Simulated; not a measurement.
System: SrBr₂, space group Fm-3m (No. 225) (cell built by us, not taken from a database).

Input of the run:
```
crystal:
  lattice:
    - [2.5988099888, 1.5004236466, 4.2418389452]
    - [-2.5988099888, 1.5004236466, 4.2418389452]
    - [0.0, -3.0008472933, 4.2418389452]
  atoms:
    - { symbol: Sr, position: [0.0, 0.0, 0.0] }
    - { symbol: Br, position: [0.2500731475, 0.2500731475, 0.2500731475] }
    - { symbol: Br, position: [0.7499268525, 0.7499268525, 0.7499268525] }
kpoints:
  mp_grid: { grid: [6, 6, 6] }
hamiltonian:
  xc: r2scan
scf:
  occupations: { method: fixed }
dielectric: {}
```

Command:
```bash
dft run input.yaml --threads 2 --pin off --max-ram 2211MiB --backend cpu --events-out ev --progress --plain --runs-dir out
```

Computed with an electronic-structure code: Born effective charges by linear response at the zone centre, in units of the proton charge, Cartesian axes of the given cell; DFT, r2SCAN, plane waves, PAW. Level: r2SCAN, no spin polarisation.

| setting | value |
| --- | --- |
| periodic directions | 3 |
| potentials | PAW |
| wave cutoff | 500 eV |
| k mesh | 6×6×6 |

Predict the mean Born effective charge of each atom. The cases: Sr; Br 1; Br 2.

The largest in size is that of Sr, 2.50 e, and the charges add up to 0.00 e. The charges are isotropic.

| atom | mean Born effective charge (e) |
| --- | --- |
| Sr | 2.50 |
| Br 1 | −1.25 |
| Br 2 | −1.25 |

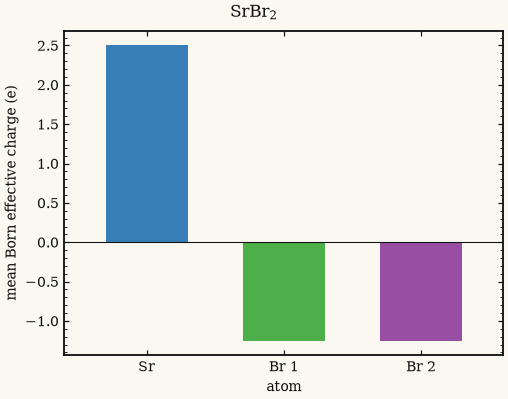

Timing: the run behind this (3 atoms in its input) took 2 min on 2 threads of Arm Neoverse N1, with a peak memory of 1.4 GiB. The host was shared with other jobs. The program was a development build.
